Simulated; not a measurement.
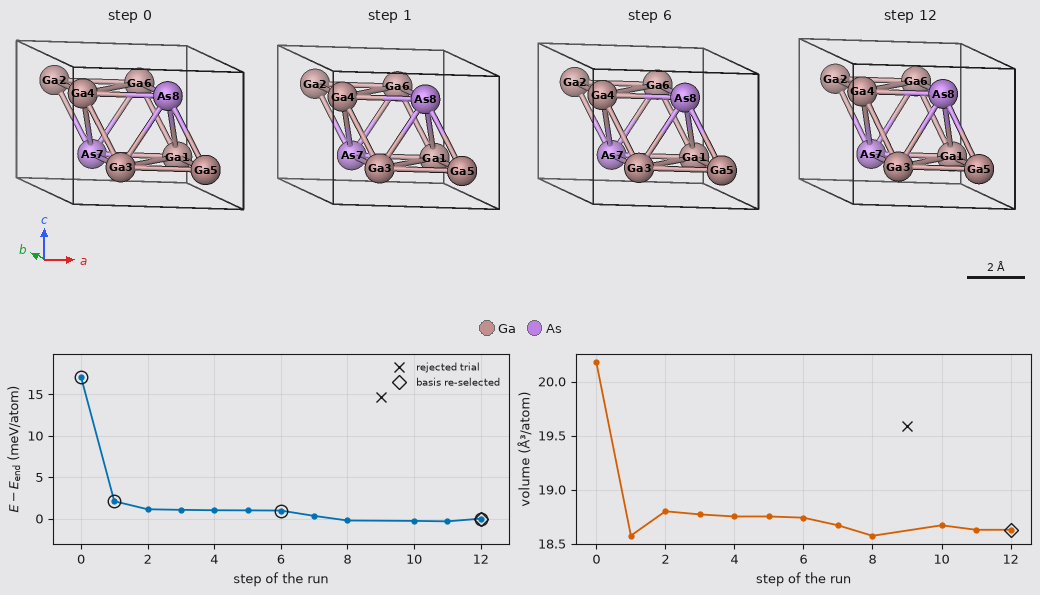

Frames of a relaxation of crystalline Ga$_{3}$As (built on the Ni3Sn (D0_19)_194 type), marked on the history of the run. Style: ball-and-stick. Shown: the cell of the calculation, slightly off an axis.

Case: Ni3Sn (D0_19) type (P6_3/mmc, No. 194).

Computed with DFT r2SCAN, scalar-relativistic, plane waves, PAW. Settings: plane-wave cutoff 500 eV; k-point mesh 6 × 6 × 8; occupations gaussian; smearing width 0.1 eV; no spin polarisation; cell and atoms relaxed; force threshold 0.01 eV/Å; at most 80 steps.

### What happens along the run?

The atoms keep their places relative to the cell (all moves are under 0.005 Å). The drawn cell changes as follows: a = b 6.147 → 5.838 Å (−5.0 %), c 4.934 → 5.049 Å (+2.3 %); the volume changes by −7.7 %. Among the contacts that change: Ga1–Ga3 3.079 → 2.923 Å, Ga1–As7 3.073 → 2.919 Å, Ga1–Ga3 (another image) 3.067 → 2.915 Å, Ga1–Ga2 3.041 → 3.036 Å. Bond angles that change, for instance: Ga3–Ga4–Ga3 108.4° → 112.5°, Ga3–Ga4–Ga5 60.8° → 57.5°. The space group stays P6_3/mmc (No. 194). Over 10 accepted moves (12 points after the start) the energy falls by 17.1 meV per atom. Largest force component: 0.03 eV/Å at the start, 0.0014 eV/Å at the end. Pressure: −3.31 GPa at the start and −0.03 GPa at the end. The line search rejected the trial step at point 9 of the run, counted from 0. At 1 point the geometry stayed and the basis and grid were re-selected for the new cell (energy shift of 0.3 meV per atom at most each time). Cost: 11 min on 1 thread of Arm Neoverse V2, on a shared host, peak memory 0.94 GiB. Energy changes below include the shifts from bases selected anew. From step 0 to 1: volume −7.9 %, energy −15.0 meV per atom. From step 1 to 6: volume +0.9 %, energy −1.1 meV per atom. From step 6 to 12: volume −0.6 %, energy −1.0 meV per atom.

```json
{"step": "0", "E − E(0), meV/atom": "0.00", "largest force component, eV/Å": "0.0305", "pressure, GPa": "-3.31", "volume, Å³/atom": "20.177", "note": ""}
{"step": "1", "E − E(0), meV/atom": "-15.01", "largest force component, eV/Å": "0.0912", "pressure, GPa": "0.73", "volume, Å³/atom": "18.576", "note": ""}
{"step": "2", "E − E(0), meV/atom": "-15.97", "largest force component, eV/Å": "0.0073", "pressure, GPa": "-0.10", "volume, Å³/atom": "18.801", "note": ""}
{"step": "3", "E − E(0), meV/atom": "-16.04", "largest force component, eV/Å": "0.0023", "pressure, GPa": "-0.02", "volume, Å³/atom": "18.772", "note": ""}
{"step": "4", "E − E(0), meV/atom": "-16.09", "largest force component, eV/Å": "0.0000", "pressure, GPa": "0.01", "volume, Å³/atom": "18.753", "note": ""}
{"step": "5", "E − E(0), meV/atom": "-16.11", "largest force component, eV/Å": "0.0000", "pressure, GPa": "0.00", "volume, Å³/atom": "18.753", "note": ""}
{"step": "6", "E − E(0), meV/atom": "-16.13", "largest force component, eV/Å": "0.0033", "pressure, GPa": "0.00", "volume, Å³/atom": "18.742", "note": ""}
{"step": "7", "E − E(0), meV/atom": "-16.77", "largest force component, eV/Å": "0.0084", "pressure, GPa": "-0.07", "volume, Å³/atom": "18.671", "note": ""}
{"step": "8", "E − E(0), meV/atom": "-17.33", "largest force component, eV/Å": "0.0054", "pressure, GPa": "0.18", "volume, Å³/atom": "18.574", "note": ""}
{"step": "9", "E − E(0), meV/atom": "-2.44", "largest force component, eV/Å": "0.2546", "pressure, GPa": "-1.79", "volume, Å³/atom": "19.589", "note": "rejected"}
{"step": "10", "E − E(0), meV/atom": "-17.38", "largest force component, eV/Å": "0.0189", "pressure, GPa": "-0.15", "volume, Å³/atom": "18.671", "note": ""}
{"step": "11", "E − E(0), meV/atom": "-17.43", "largest force component, eV/Å": "0.0013", "pressure, GPa": "-0.01", "volume, Å³/atom": "18.630", "note": ""}
{"step": "12", "E − E(0), meV/atom": "-17.11", "largest force component, eV/Å": "0.0014", "pressure, GPa": "-0.03", "volume, Å³/atom": "18.630", "note": "same geometry, new basis"}
```
